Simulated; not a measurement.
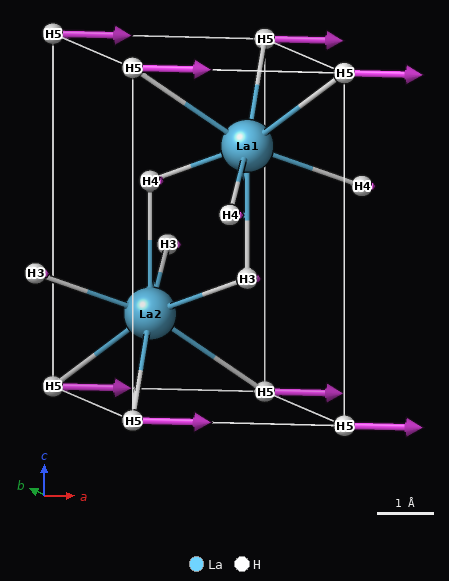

One vibrational mode of solid La$_{2}$H$_{3}$ (a generated structure) at the zone centre. The pink arrows give the relative displacements of the atoms. A ball-and-stick model of the cell of the calculation, seen slightly off an axis.

Level of theory: DFT PBE, scalar-relativistic, plane waves, PAW. Settings: plane-wave cutoff 420 eV; k-point mesh 12 × 12 × 6; occupations fermi dirac; smearing width 0.15 eV; no spin polarisation.

The frequencies depend somewhat on the k-mesh and the smearing.

Question: Describe the mode and give its frequency.

Answer: This is the E_u mode (doubly degenerate; one member of the set is drawn) at 610 cm⁻¹, optical level 4 of 8, counted from below, infrared-active by symmetry. The La atoms hardly move. In this calculation the crystal has no gap, so free carriers would screen its infrared response.

The PBE phonon run behind this took 12 min on one thread of Arm Neoverse V1, with a peak memory of 1.5 GiB. The host was shared, so the time is rough. The program was a development build.
